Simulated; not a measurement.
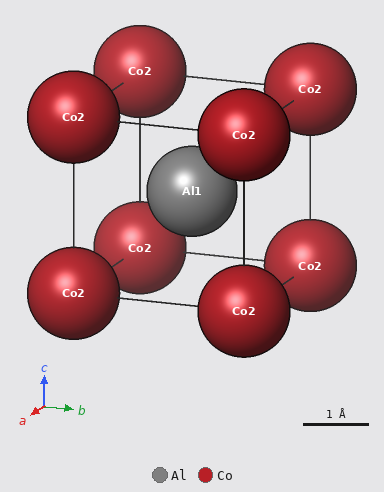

Fig. 1: The structure (spheres-only view of the cell of the calculation, seen slightly off an axis; atoms are numbered from 1 in the order of the input).

**Two runs on AlCo**

System: AlCo (2 atoms in the cell).
Method of run 1: DFT, LDA, plane waves, PAW, no spin polarisation.

The structure was made by a generator, so it may or may not be a known phase. Text and figures count atoms from 1; the logs count them from 0 in places.

Input, run 1:
```yaml
crystal:
  lattice:
    - [2.8517200458, 0.0, 0.0]
    - [0.0, 2.8517200458, 0.0]
    - [0.0, 0.0, 2.8519109198]
  atoms:
    - { symbol: Al, position: [0.5, 0.5, 0.5] }
    - { symbol: Co, position: [0.0, 0.0, 0.0] }
basis:
  ecutwfc: 420
kpoints:
  mp_grid: { grid: [20, 20, 20] }
hamiltonian:
  xc: lda
scf:
  occupations: { method: gaussian, width: 0.1 }
  n_extra_bands: 2
output:
  forces: true
  eigenvalues: true
  stress: true
```

Launched with:
```bash
dft run input.yaml --threads 1 --pin off --max-ram 2560MiB --backend cpu --events-out ev --progress --plain --runs-dir out
```

Hardware: 1 thread of Arm Neoverse V2, 24 GiB of memory available, shared host.

Output, shortened to warnings, some set-up lines, iterations and results (run 1):
```
Basis set: ecut = 420 eV, 461 PW (Γ)
Symmetry: 16 space group operations
k-points: 726 of 8000
Initial density: superposition of atomic densities (neutral atoms: chi_scale 0, normalization atom), corrected by the library's trained network
[...]
SCF iter   1: F=—  HF=-5576.952480 eV  |F-HF|=—  |Δ(HF+E_count)|=         —  Δρ=1.70e-2  dr2=3.14e-2  ethr=1.77e-3  ⟨swp⟩=4.1  Hψ=42016  notcnv=0
SCF iter   2: F=—  HF=-5576.948421 eV  |F-HF|=—  |Δ(HF+E_count)|=   4.06e-3  Δρ=5.10e-3  dr2=2.51e-3  ethr=1.57e-4  ⟨swp⟩=1.9  Hψ=15565  notcnv=0
SCF iter   3: F=—  HF=-5576.948113 eV  |F-HF|=—  |Δ(HF+E_count)|=   3.07e-4  Δρ=8.44e-4  dr2=6.32e-5  ethr=1.25e-5  ⟨swp⟩=2.2  Hψ=15920  notcnv=0
SCF iter   4: F=—  HF=-5576.948091 eV  |F-HF|=—  |Δ(HF+E_count)|=   2.26e-5  Δρ=6.07e-5  dr2=7.10e-7  ethr=3.16e-7  ⟨swp⟩=1.0  Hψ=8728  notcnv=0
SCF iter   5: F=—  HF=-5576.948091 eV  |F-HF|=—  |Δ(HF+E_count)|=   2.37e-8  Δρ=3.90e-5  dr2=1.54e-7  ethr=3.55e-9  ⟨swp⟩=2.2  Hψ=13376  notcnv=0
SCF iter   6: F=-5576.948091 eV  HF=-5576.948091 eV  |F-HF|=2.72e-10  |Δ(HF+E_count)|=   2.38e-8  Δρ=2.01e-6  dr2=4.05e-10  ethr=5.00e-10  ⟨swp⟩=4.4  Hψ=33266  notcnv=0
SCF 1 converged in 6 iterations: F = -5576.948091 eV  dr2 = 4.05e-10
SCF converged after 6 iterations
Free energy (F): -5576.948091 eV
Harris-Foulkes:  -5576.948091 eV  (|F-HF|=2.72e-10)
Internal energy: -5576.944304 eV  (E = F + TS)
E sigma→0 (E₀):  -5576.946197 eV
Entropy (-TS):   -0.003787 eV (-1.893 meV/atom)
Fermi energy:    14.107017 eV
--- Per-component energies (eV) ---
  E_band       = -287.086574
  E_kinetic    = 483.543285
  E_local      = -3681.377300  (includes V_loc(G=0)·N_el)
  E_nonlocal   = 472.644185
  E_hartree    = 1586.373787
  E_xc         = -198.893228
  E_vxc        = -236.411352  (∫ρ·V_xc dr)
  E_paw        = -1898.548663  (= ΣΔE_a)
  E_vpaw       = -498.234411  (= ΣTr[D̂ρ^β])
  E_aug_tail   = 0.000018  (compensation charges beyond the density's cutoff)
  E_ewald      = -2341.160355
  E_core_change = 0.473967  (= ΣΔE_core)
  E_smearing   = -0.003787  (= −TS)
  E_closure    = -0.000000  (closes the sum)
  Σ components = -5576.948091   (vs F -5576.948091, Δ=0.00e0)
--- Forces (eV/Å), atoms counted from 1 ---
  atom   1  Al    -0.00000000     0.00000000     0.00000000
  atom   2  Co    -0.00000000     0.00000000     0.00000000
  max |Σ_I F_I| component: 2.22e-31 eV/Å
--- Stress (GPa, compression-positive) ---
      -11.228889       0.000000       0.000000
        0.000000     -11.228889       0.000000
        0.000000       0.000000     -11.239499
  P = ⅓ Tr σ = -11.2324 GPa (-112.324 kbar)
```

The input of run 2 differs as follows (lines with − go, lines with + come):
```diff
-    - { symbol: Al, position: [0.5, 0.5, 0.5] }
-    - { symbol: Co, position: [0.0, 0.0, 0.0] }
+    - { symbol: Al, position: [0.5, 0.5, 0.5], spin: 3.0 }
+    - { symbol: Co, position: [0.0, 0.0, 0.0], spin: 3.0 }
-  xc: lda
+  xc: pbe
-  n_extra_bands: 2
+  initial_density: { chi_scale: 0.3 }
+magnetization:
+  spin_polarized: true
```

Predict how the results change.

The total energies belong to different methods, so their difference says nothing on which is more stable or more accurate. The pressure goes from −11.23 to 0.02 GPa. With spin allowed, the absolute moment of the cell comes to 0.00 μB. The functional changes from LDA to PBE. The SCF takes 12 iterations against 6. On the same kind of shared host run 2 took about 4.8 times as long. The two runs start from different initial densities, which also moves the count.

Output, shortened to warnings, some set-up lines, iterations and results (run 2):
```
Warning: where an SCF of this run starts from atoms to list the orders of its open shells, Al (site 0, from 0) starts with 1.00 μB on its 3p shell, in the place of the 3.00 μB that the deck gives it: its open shells can hold no more by Hund's first rule. To start from spheres of the given moment, type scf.initial_density.shell_occupations: []
WARN: the starting moments were not kept: the SCF closed with an absolute magnetisation of 3.0e-6 μB, where they sum to 6 μB in size (2 sites). That is at most 0.1 of that sum. Measured as dr2_m measures the in/out step, that magnetisation stands 1.6e-11 eV from none, at or under the dr2_threshold of 1.0e-7 eV: it is no larger than a step whose dr2_m would equal this threshold. The system may …
Basis set: ecut = 420 eV, 461 PW (Γ), exchange–correlation on 40×40×40 points (8 copies of the dense FFT grid, shifted against one another)
Symmetry: 16 space group operations
k-points: 726 of 8000
Initial density: superposition of atomic densities (chi_scale 0.3, normalization cell)
[...]
SCF iter   1: F=—  HF=-5663.150330 eV  |F-HF|=—  |Δ(HF+E_count)|=         —  Δρ=3.17e-1 (↑3.17e-1 ↓2.41e-1)  dr2=1.06e0  dr2_m=1.64e1  M=0.201 μB ∫|m|=0.204 μB  β_m=0.30  …
SCF iter   2: F=—  HF=-5663.053964 eV  |F-HF|=—  |Δ(HF+E_count)|=   9.64e-2  Δρ=1.97e-1 (↑1.83e-1 ↓1.97e-1)  dr2=2.64e-1  dr2_m=7.61e0  M=0.212 μB ∫|m|=0.216 μB  β_m=0.59  …
SCF iter   3: F=—  HF=-5667.543972 eV  |F-HF|=—  |Δ(HF+E_count)|=    4.49e0  Δρ=2.00e-1 (↑2.00e-1 ↓1.18e-1)  dr2=1.43e1  dr2_m=3.84e-1  M=0.040 μB ∫|m|=0.068 μB  β_m=0.42  …
SCF iter   4: F=—  HF=-5664.784153 eV  |F-HF|=—  |Δ(HF+E_count)|=    2.76e0  Δρ=1.86e-2 (↑8.85e-3 ↓1.86e-2)  dr2=1.97e-2  dr2_m=3.87e-2  M=0.053 μB ∫|m|=0.085 μB  β_m=0.61  …
SCF iter   5: F=—  HF=-5664.834149 eV  |F-HF|=—  |Δ(HF+E_count)|=   5.00e-2  Δρ=1.15e-2 (↑6.23e-3 ↓1.15e-2)  dr2=4.54e-2  dr2_m=1.59e-3  M=0.028 μB ∫|m|=0.056 μB  β_m=0.81  …
SCF iter   6: F=—  HF=-5664.839961 eV  |F-HF|=—  |Δ(HF+E_count)|=   5.81e-3  Δρ=1.32e-3 (↑1.32e-3 ↓7.62e-4)  dr2=6.14e-4  dr2_m=3.12e-5  M=0.006 μB ∫|m|=0.016 μB  β_m=0.80  …
SCF iter   7: F=—  HF=-5664.840348 eV  |F-HF|=—  |Δ(HF+E_count)|=   3.87e-4  Δρ=1.00e-3 (↑1.00e-3 ↓5.32e-4)  dr2=3.40e-5  dr2_m=1.24e-4  M=0.005 μB ∫|m|=0.012 μB  β_m=0.90  …
SCF iter   8: F=—  HF=-5664.840363 eV  |F-HF|=—  |Δ(HF+E_count)|=   1.48e-5  Δρ=2.39e-4 (↑2.12e-4 ↓2.39e-4)  dr2=3.48e-5  dr2_m=8.60e-8  M=0.000 μB ∫|m|=0.000 μB  β_m=0.87  …
SCF iter   9: F=—  HF=-5664.840389 eV  |F-HF|=—  |Δ(HF+E_count)|=   2.59e-5  Δρ=8.66e-5 (↑2.45e-5 ↓8.66e-5)  dr2=1.97e-6  dr2_m=2.18e-7  M=-0.000 μB ∫|m|=0.000 μB  β_m=0.93  …
SCF iter  10: F=—  HF=-5664.840389 eV  |F-HF|=—  |Δ(HF+E_count)|=   1.82e-7  Δρ=2.68e-6 (↑2.68e-6 ↓2.22e-6)  dr2=1.35e-9  dr2_m=5.17e-10  M=-0.000 μB ∫|m|=0.000 μB  β_m=0.92  …
SCF iter  11: F=—  HF=-5664.840389 eV  |F-HF|=—  |Δ(HF+E_count)|=   5.59e-9  Δρ=1.44e-6 (↑5.63e-7 ↓1.44e-6)  dr2=4.52e-10  dr2_m=7.11e-11  M=0.000 μB ∫|m|=0.000 μB  β_m=0.89  …
SCF iter  12: F=-5664.840389 eV  HF=-5664.840389 eV  |F-HF|=2.04e-10  |Δ(HF+E_count)|=  3.27e-11  Δρ=6.31e-7 (↑6.31e-7 ↓5.59e-7)  dr2=2.24e-10  dr2_m=7.29e-13  M=0.000 μB …
SCF 1 converged in 12 iterations: F = -5664.840389 eV  dr2 = 2.24e-10
WARN: the starting moments were not kept: the SCF closed with an absolute magnetisation of 3.0e-6 μB, where they sum to 6 μB in size (2 sites). That is at most 0.1 of that sum. Measured as dr2_m measures the in/out step, that magnetisation stands 1.6e-11 eV from none, at or under the dr2_threshold …
SCF converged after 12 iterations
Magnetization: 0.0000 μB (10.0000 up, 10.0000 down)
Absolute magnetization: 0.0000 μB (∫|ρ↑−ρ↓|, with the PAW one-centre terms)
Spin contamination: 0.0000 ħ² per cell (⟨S²⟩ above its minimum at these occupations)
Per-site moments (μB) at R_I (Å): [(-7.340719863791783e-8, 1.0187583062048222), (2.292642518798848e-6, 1.0187583062048222)]
Free energy (F): -5664.840389 eV
Harris-Foulkes:  -5664.840389 eV  (|F-HF|=2.04e-10)
Internal energy: -5664.836746 eV  (E = F + TS)
E sigma→0 (E₀):  -5664.838568 eV
Entropy (-TS):   -0.003643 eV (-1.821 meV/atom)
Fermi energy:    14.466217 eV
--- Per-component energies (eV) ---
  E_band       = -284.599495
  E_kinetic    = 483.229678
  E_local      = -3674.563145  (includes V_loc(G=0)·N_el)
  E_nonlocal   = 466.457756
  E_hartree    = 1587.111488
  E_xc         = -200.736240
  E_vxc        = -236.799716  (∫ρ·V_xc dr)
  E_paw        = -1985.175988  (= ΣΔE_a)
  E_vpaw       = -497.148301  (= ΣTr[D̂ρ^β])
[...]
```

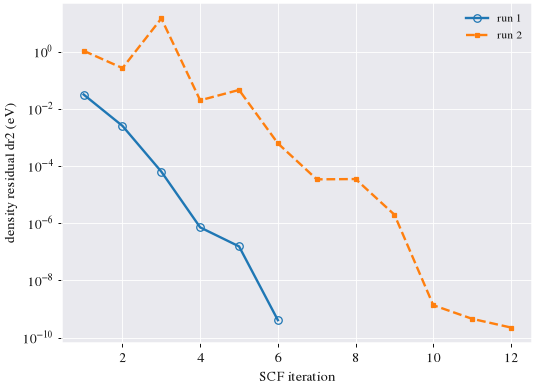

Fig. 2: Convergence of the two runs: density residual dr2 against the SCF iteration. Run 1 takes 6 iterations in all, and run 2 takes 12.

The two runs side by side:

| quantity | run 1 | run 2 |
| --- | --- | --- |
| outcome | converged | converged |
| free energy per atom (eV) | −2788.4740 | −2832.4202 |
| energy per atom, smearing taken to zero (eV) | −2788.4731 | −2832.4193 |
| gap on the mesh (eV) | 0.00 | 0.00 |
| pressure (GPa) | −11.23 | 0.02 |
| largest force (eV/Å) | 0.000 | 0.000 |
| SCF iterations | 6 | 12 |
| irreducible k-points | 726 | 726 |
| plane waves at Γ | 461 | 461 |
| net moment of the cell (μB) | – | 0.00 |
| absolute moment of the cell (μB) | – | 0.00 |
| wall time (shared host) | 8.3 s | 40 s |

For run 1: The run has no spin polarisation, so a magnetic state may lie lower. The cell is under a tension of 11.2 GPa at this level, so it is not at its volume of zero pressure. For run 2: Warnings: starting moments were lost or changed.
